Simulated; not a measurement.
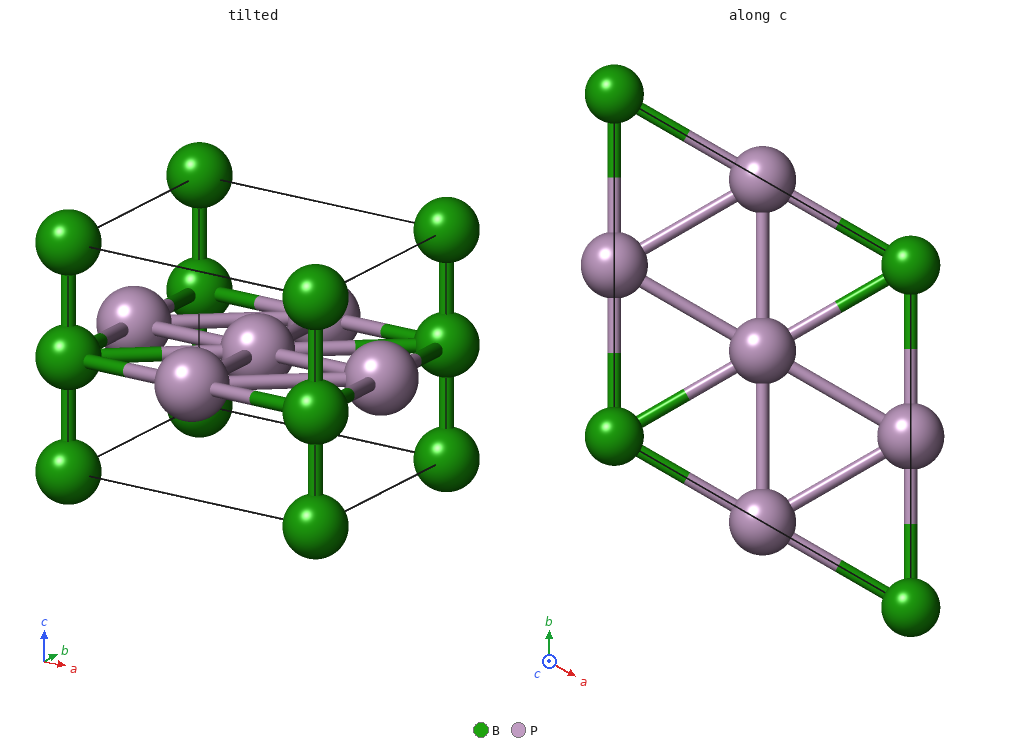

A ball-and-stick picture of a crystal structure, seen slightly off an axis and along the c axis. The edges of the conventional unit cell are marked. Cell: a = 5.09 Å, b = 5.09 Å, c = 3.09 Å, α = 90.00°, β = 90.00°, γ = 120.00°.

The structure was taken from a random cell made by a generator, so it need not be a real form of the compound. Earlier steps of the study, as a rule a relaxation of our own, may have changed the cell and positions, so they can lie some per cent off the listed ones. It went into a calculation with the program.

### Give a description of the structure.

Chemical formula B2P3. It is primitive hexagonal, space group P6/mmm (No. 191). The cell has 5 atoms, namely 2 B, 3 P. Counting contacts within bonding distance, the coordination numbers are B 2 to 8 (mean 5.0) and P 6.

Setup: DFT PBE, scalar-relativistic, plane waves, PAW; a cutoff energy of 420 eV, k-point mesh 12×12×12, Gaussian smearing of 0.1 eV, no spin polarisation.

### Predict the gap.

No gap: in this calculation bands cross the Fermi level.

### Give the Bader charge of each element.

B -0.69 to +0.69 e; P 0.00 e.

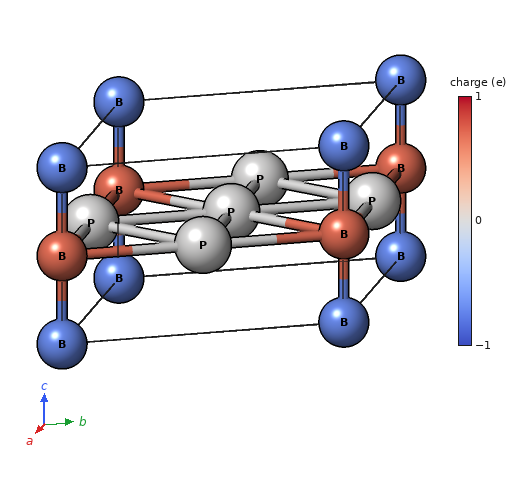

The atoms coloured by those charges. The run's cell of 5 atoms is drawn.

### Is the structure relaxed at this level of theory?

Yes. All forces vanish to within 0.01 eV/Å. The pressure is 0.0 GPa, close to zero.

Cost: the PBE single point behind this (5 atoms in its input) took 76 s on one thread of Arm Neoverse V1, with a peak memory of 0.47 GiB. Command: `dft run input.yaml --threads 1 --pin off --max-ram 2560MiB --backend cpu --events-out ev --progress --plain --runs-dir out`. The host was shared, so the time is rough. The program was a development build.
